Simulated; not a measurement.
**Single-point calculation of B₄N₄Cl (part 2 of 2)**

Continued. System: B₄N₄Cl (slab, 9 atoms in the cell). Method: DFT PBE+D3(BJ), scalar-relativistic, plane waves, PAW, PAW set soft_1, spin-polarised; cutoff 420 eV, 6×6×1 k-mesh, Gaussian smearing of 0.05 eV, collinear spins.

Geometry of the input (Å; fractional positions):
```
5.0164  -0.0000  0.0000
-2.5082  4.3443  0.0000
0.0000  0.0000  17.0000
B  0.1667  0.3333  0.2353
B  0.1667  0.8333  0.2353
B  0.6667  0.3333  0.2353
B  0.6667  0.8333  0.2353
N  0.3333  0.1667  0.2353
N  0.3333  0.6667  0.2353
N  0.8333  0.1667  0.2353
N  0.8333  0.6667  0.2353
Cl 0.3889  0.1111  0.4476
```

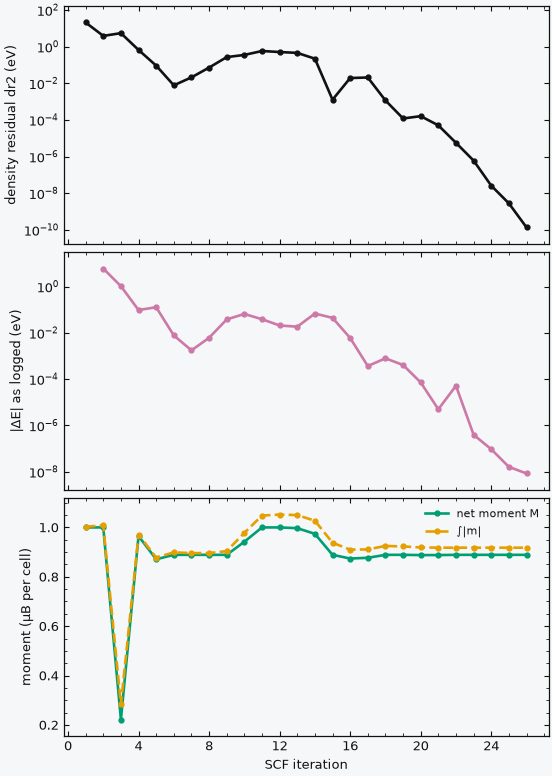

*Convergence of the self-consistent field: density residual dr2, size of the energy change and magnetic moment against the SCF iteration.*

The residual falls unevenly and jumps up by a factor of two or more 4 times on the way down. The net moment goes from 1.0 to 0.9 μB per cell, with excursions between 0.2 and 1.0 on the way.

```
WARN: The output density's exchange-correlation potential varies sharply where the density is thin. Do not read a vacuum level from v_tot or v_xc, or from such a field of the output density. On a cell that repeats whose density bears no net charge and no dipole along the vacuum's axis use v_es (v_loc + v_h of the components); under efield.dipole_correction with no amplitude use v_es + v_field, which holds any external_charges[].barrier, or the levels of the report's work_function block, which leave it out; under a non-zero efield.amplitude the vacuum is tilted and has no level; on a cell that repeats and bears such a dipole with no correction it is tilted too, and efield.dipole_correction with no amplitude gives each side of its ramp a level where efield: is served; in a cell that repeats whose density bears a net charge (total_charge, or a fill off its count) it is curved and has none; of a slab under crystal.periodic whose density bears no net charge use v_es, which has a level on each side, short of where the two are joined; of another it falls or rises all the way out and has none; of a slab beside external_charges read slab_vacuum_level instead, which it has where they leave it neutral. The grid or the basis barely resolves most such structure, and the values can differ between equally converged runs; as a rule a tighter scf.convergence.dr2_threshold does not remove it. Where the density itself ripples (under the LDA too) a higher basis.ecutwfc lessens it. The files hold the spikes' plane waves up to the density's cutoff. Files: v_tot_of_output_density and the like, and their columns of v_z.tsv (output.write_potential); v_xc_of_output_density and the like, and their columns of v_comp_z.tsv (output.write_potential_components). Measured: with its Gaussian average of σ = 0.25 Å subtracted twice, the exchange-correlation potential is over 0.1 eV at 1167 of the grid points where the equally averaged density (valence and model cores) is under 1e-3 e/Å³, and 1.73 eV at the most among them, at an averaged density of 8.7e-4 e/Å³. The input density's (outcome.potential() and, of a run that writes arrays, v_tot and v_xc) is over 0.1 eV, so measured, at 1134 points of its own thin density, 1.73 eV at the most. See output.write_potential in the manual, Limitations
SCF converged after 26 iterations
an eigenvalue changed by more than its tolerance at an iteration that met the thresholds in force, so the SCF went on 1 time: the last check found none over its tolerance
Magnetization: 0.8886 μB (19.9443 up, 19.0557 down)
Absolute magnetization: 0.9185 μB (∫|ρ↑−ρ↓|, with the PAW one-centre terms)
Spin contamination: 0.0031 ħ² per cell (⟨S²⟩ above its minimum at these occupations)
Per-site moments (μB) at R_I (Å): [(-0.00023151228276635928, 0.5973401794963678), (-0.0001148519513666627, 0.597340179496368), (-0.00011485195136668194, 0.5973401794963679), (-0.00021535100550559857, 0.5973401794963683), (0.0029906330315115975, 0.5973401794963678), (0.0029016562741924694, 0.597340179496368), (0.002901656274192451, 0.5973401794963679), (0.0025721808764988885, 0.5973401794963683), (0.8228863025839757, 1.5023779183512462)]
Free energy (F): -3248.635160 eV
Harris-Foulkes:  -3248.635160 eV  (|F-HF|=2.30e-10)
Internal energy: -3248.629321 eV  (E = F + TS)
E sigma→0 (E₀):  -3248.632240 eV
Entropy (-TS):   -0.005839 eV (-0.649 meV/atom)
Fermi energy:    -4.336640 eV
Dipole field:    D = -0.127161 V/Å  (p = -0.260345 e·Å, saw-weighted, corrected)
Work function:   Φ+ = 8.1357 eV   Φ− = 5.9740 eV
Levels:          The Fermi level and band energies are counted from a zero that moves with the ramp; work functions are not
--- Per-component energies (eV) ---
  E_band       = -419.557153
  E_kinetic    = 873.147990
  E_local      = -11562.265972  (includes V_loc(G=0)·N_el)
  E_nonlocal   = 203.679353
  E_hartree    = 5367.588636
  E_xc         = -472.405896
  E_vxc        = -566.059208  (∫ρ·V_xc dr)
  E_paw        = -1486.765629  (= ΣΔE_a)
  E_vpaw       = -97.535671  (= ΣTr[D̂ρ^β])
  E_aug_tail   = 0.003768  (compensation charges beyond the density's cutoff)
  E_efield     = 0.016553  (sawtooth field / dipole correction)
  E_vefield    = -5.705034  (∫n·V_field dr)
  E_ewald      = 3829.095468
  E_disp       = -0.723592  (pairwise vdW)
  E_smearing   = -0.005839  (= −TS)
  E_closure    = 0.000000  (closes the sum)
  Σ components = -3248.635160   (vs F -3248.635160, Δ=0.00e0)
--- Forces (eV/Å), atoms counted from 1 ---
  atom   1  B      0.03212576    -0.01854782     0.13351000
  atom   2  B      0.01604457     0.04491202     0.15740388
  atom   3  B     -0.03087266    -0.03635102     0.15740388
  atom   4  B     -0.01477906     0.00853269     0.14342045
  atom   5  N     -0.01314653     0.00759015    -0.19799778
  atom   6  N      0.00036409    -0.00469638    -0.11115271
  atom   7  N      0.00424923     0.00203288    -0.11115271
  atom   8  N     -0.00258534     0.00149264    -0.09220904
  atom   9  Cl     0.00860002    -0.00496522    -0.07922574
  max |Σ_I F_I| component: 2.25e-7 eV/Å
--- Band table (eV; the first three rows and the last of 26) ---
  k-point 0 ↑: bands = ["-21.7977", "-18.7472", "-18.7423", "-18.7278", "-17.3808", "-13.0284", "-13.0198", "-13.0154", "-9.3356", "-8.3032", "-8.2992", "-8.2985", "-5.9842", "-5.5195", "-5.5194", "-5.1329", "-5.0563", "-5.0463", "-4.8277", "-4.7781", "0.7093", "0.7127", "0.7213", "0.8323", "2.0905", "2.8872", "4.0965", "4.6434", "5.5753"]
  k-point 1 ↑: bands = ["-21.6649", "-19.1003", "-18.7766", "-18.7632", "-17.3777", "-12.7961", "-12.7868", "-12.4373", "-9.1580", "-8.6536", "-8.6501", "-8.1586", "-6.0767", "-6.0265", "-5.7756", "-5.6046", "-5.1534", "-5.1117", "-4.8352", "-4.8023", "0.9224", "0.9304", "1.0585", "1.4452", "2.3575", "3.1078", "4.2355", "4.8695", "5.3148"]
  k-point 2 ↑: bands = ["-21.2740", "-19.8688", "-18.8357", "-18.8228", "-17.3714", "-12.2077", "-12.1971", "-11.0243", "-9.4682", "-9.4632", "-8.6334", "-7.7494", "-7.4794", "-6.7169", "-6.4006", "-6.0881", "-5.2450", "-5.2189", "-4.8497", "-4.8212", "1.3756", "1.3823", "1.7082", "2.9431", "3.0648", "3.7394", "4.1361", "4.6581", "5.3839"]
  k-point 12 ↓: bands = ["-20.6499", "-20.6445", "-18.8547", "-18.8488", "-16.4191", "-11.7456", "-11.7409", "-10.0276", "-10.0240", "-9.2553", "-9.2515", "-7.7845", "-7.7793", "-7.1264", "-7.1205", "-5.2614", "-5.2494", "-4.6360", "-4.4947", "-4.2058", "1.6275", "1.6279", "2.7199", "2.7439", "3.9578", "3.9639", "4.6991", "4.7132", "4.9928"]
--- Löwdin populations: 9 sites ---
  site symbol       q [e]    m [muB]
     0      B      2.5784    -0.0009
     1      B      2.5802    -0.0011
     2      B      2.5802    -0.0011
     3      B      2.5783    -0.0008
     4      N      5.3156     0.0058
     5      N      5.3183     0.0058
     6      N      5.3183     0.0058
     7      N      5.3195     0.0050
     8     Cl      7.1083     0.8695
  spilling = 0.007769 (of n_electrons = 39.000000)
```

File populations.tsv
```
# site	symbol	l	j	q_up	q_dn
# orbitals = lowdin
# n_electrons = 39.000000
# spilling = 0.007769
0	B	0_2S	-	0.312634	0.312779
0	B	1_2P	-	0.976131	0.976902
1	B	0_2S	-	0.312716	0.312853
1	B	1_2P	-	0.976825	0.977783
2	B	0_2S	-	0.312716	0.312853
2	B	1_2P	-	0.976825	0.977783
3	B	0_2S	-	0.312608	0.312738
3	B	1_2P	-	0.976161	0.976829
4	N	0_2S	-	0.576424	0.576317
4	N	1_2P	-	2.084273	2.078546
5	N	0_2S	-	0.576664	0.576524
5	N	1_2P	-	2.085350	2.079730
6	N	0_2S	-	0.576664	0.576524
6	N	1_2P	-	2.085350	2.079730
7	N	0_2S	-	0.576679	0.576540
7	N	1_2P	-	2.085575	2.080682
8	Cl	0_3S	-	0.997816	0.998444
8	Cl	1_3P	-	2.991082	2.120948
```

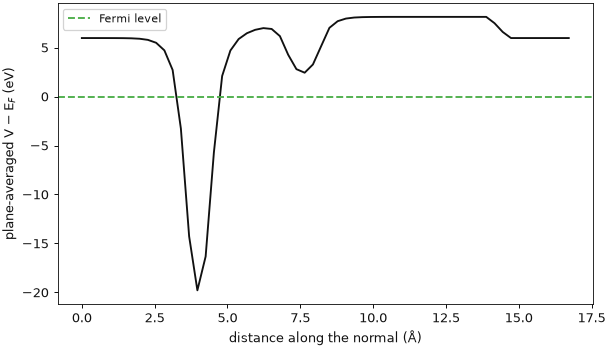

*Plane average of the electrostatic potential energy of an electron across the cell, from the Fermi level.*

The vacuum level lies 8.14 eV above the Fermi level on the upper side and 5.97 eV on the lower.

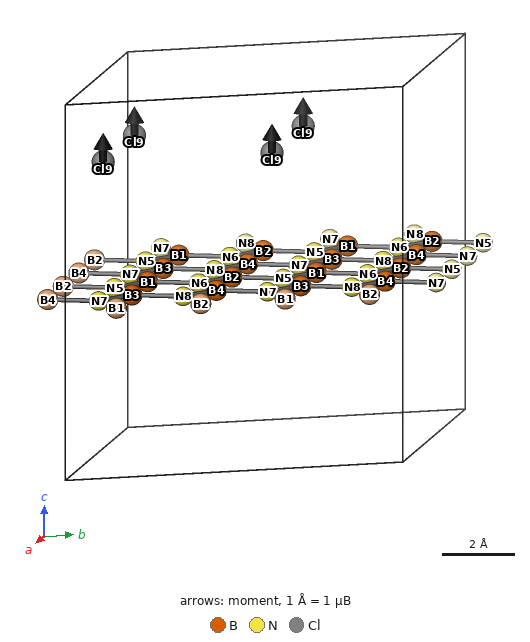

*Magnetic moments of the sites as black arrows (ball-and-stick view of the 2 × 2 repeat of the cell, with the vacuum cut short, seen slightly off an axis; neighbours outside the cell are drawn fainter; atoms are numbered from 1 in the order of the input); small moments hardly show. The run is collinear, so the axis drawn is arbitrary.*

Site moments: Cl9 (0.82 μB). They are counted near the atoms and needn't add up to the moment of the cell.

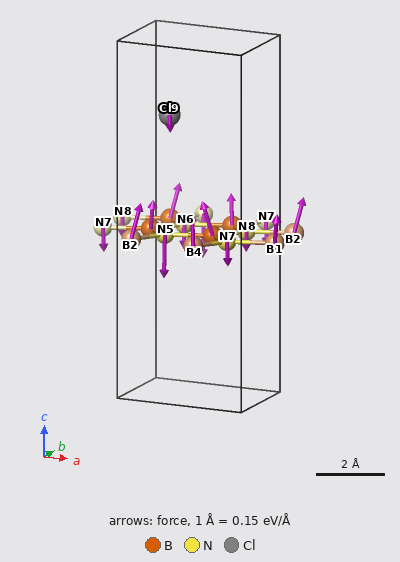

*Forces on the atoms as pink arrows (ball-and-stick view of the cell of the calculation, with the vacuum cut short, seen slightly off an axis; neighbours outside the cell are drawn fainter; atoms are numbered from 1 in the order of the input).*

The largest act on N5 (0.20 eV/Å); B2, B3 (0.16 eV/Å); B1, B4 (0.14 eV/Å); N6, N7 (0.11 eV/Å), among others. The geometry is not a stationary point of this energy.

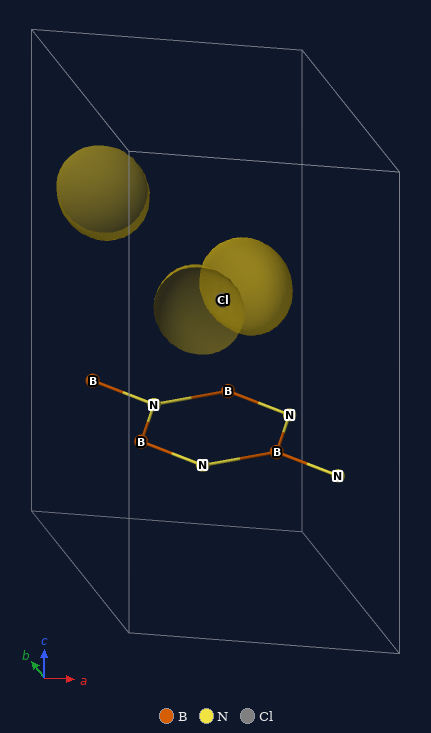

*Isosurfaces of the magnetisation density (up minus down) at +0.04 (yellow) and −0.04 e/Å³ (cyan), seen at an oblique angle. Sticks mark near contacts.*

The spin density sits on Cl: +0.8 μB in one cell of 9 atoms: a single local moment. The cell of the calculation (9 atoms) carries 0.9 μB net. Only one sign reaches the isovalue. Core electrons are frozen (PAW), so the fields are smoothed inside the atomic spheres.

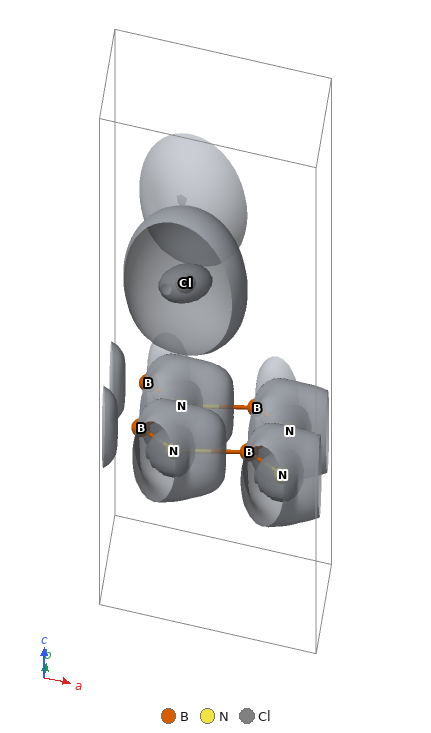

*Isosurface of the ELF at 0.7 (grey), seen at an oblique angle. Core shells and regions of very low density are left out. Sticks mark near contacts.*

Key numbers

| quantity | value |
| --- | --- |
| outcome | converged |
| electrons treated | 39 |
| free energy | −3248.6352 eV |
| work function, top face | 8.14 eV |
| work function, bottom face | 5.97 eV |
| Fermi energy | −4.337 eV |
| gap on the k-point mesh | none (metallic) |
| net moment of the cell | 0.89 μB |
| integrated absolute moment | 0.92 μB |
| work function (upper face) | 8.14 eV |
| largest force (length of the vector) | 0.199 eV/Å |
| hardware | 1 thread of Arm Neoverse V1, 24 GiB of memory available, shared host |
| wall time | 64 s |
| peak memory | 0.6 GiB |

Notes

The program warns: the exchange-correlation potential is rough where the density is thin.
